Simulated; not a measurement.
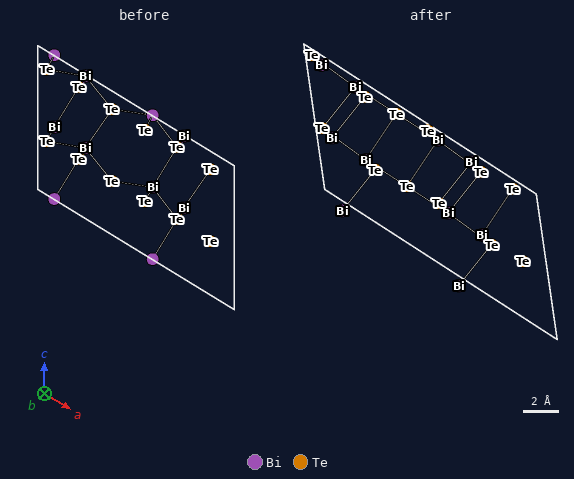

The structure of solid Bi2Te3 (built on the Al2S3-9 type type) before (left) and after (right) a relaxation, at one scale.

A ball-and-stick model of the conventional cell (2 times the calculation's cell), seen along the b axis. Lengths and directions refer to the drawn axes.

All numbers below come from DFT, PBEsol, plane waves, PAW. (plane-wave cutoff 420 eV; k-point mesh 4 × 4 × 4; occupations fermi dirac; smearing width 0.03 eV; no spin polarisation; cell and atoms relaxed; force threshold 0.01 eV/Å; at most 120 steps)

Summarise the run.

Answer. The run was cut off at its time limit before it had confirmed the relaxation, so the last structure need not be the relaxed one. The largest moves relative to the cell, 1.00 Å, are those of Te atoms. By element the largest moves are Te 1.00 Å, Bi 0.58 Å. The drawn cell changes as follows: a 13.349 → 16.030 Å (+20.1 %), b 7.663 → 6.814 Å (−11.1 %), c 8.332 → 8.511 Å (+2.1 %), β 121.4° → 131.0°; the volume changes by −3.5 %. Near-neighbour distances that change, for instance: Bi–Te 4.402 → 3.066 Å, Bi–Te 4.479 → 3.227 Å, Te–Te 4.551 → 3.485 Å, Te–Te 4.513 → 3.484 Å. New bonds form, among them: Bi–Te (4.40 → 3.07 Å), Bi–Te (4.48 → 3.23 Å). Among the angles between lasting bonds that change: Te–Bi–Te 106.2° → 148.1°, Te–Bi–Te 114.2° → 148.1°, Bi–Te–Bi 114.6° → 84.5°. The space group (tolerance 0.01 Å) goes from Cc (No. 9) to C2/c (No. 15). Over 15 accepted moves (16 points after the start) the energy falls by 830 meV per atom. Largest force component: 3.2 eV/Å at the start, 0.027 eV/Å at the end. The pressure goes from 18.67 to −0.06 GPa. The line search rejected the trial step at point 9 of the run, counted from 0.

Cost: the PBEsol relaxation behind this (10 atoms in its input) was stopped at its time limit after 5.7 min of wall time on 4 threads of Arm Neoverse V1, with a peak memory of 1.4 GiB. Command: `dft run input.yaml --threads 4 --pin off --max-ram 4608MiB --backend cpu --events-out ev --progress --plain --runs-dir out`. The host was shared, so the time is rough. The program was a development build.
